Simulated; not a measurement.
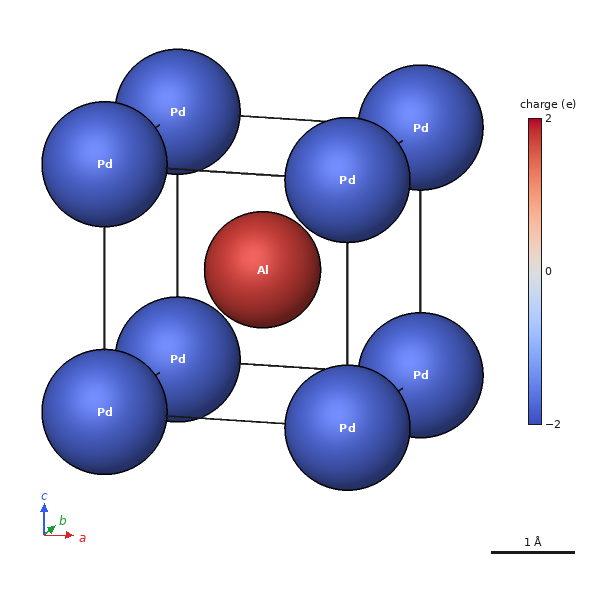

Spheres-only drawing of the structure, looking slightly off an axis. The frame is the simulation cell; atoms at its boundary are shown with their periodic copies. The atoms of this AlPd cell are coloured by their Bader charge.

Computational set-up: DFT r2SCAN, scalar-relativistic, plane waves, PAW, a 500 eV plane-wave basis, k-points on an 18×18×18 grid, Gaussian smearing of 0.1 eV, no spin polarisation.

> Summarise the charge transfer.

Most positive: Al; most negative: Pd. Charges: about Al +1.7 e; Pd -1.7 e.

The initial geometry was a random cell made by a generator, so it need not be a real form of the compound. Earlier steps of the study may have refined or changed the cell and positions. The program was used for an electronic-structure calculation on it.

Run time: the r2SCAN single point behind this (2 atoms in its input) took 21 s of wall time on one thread of Intel Xeon 6975P-C (Granite Rapids), with a peak memory of 0.51 GiB. The host was shared with other jobs. The program was a development build.
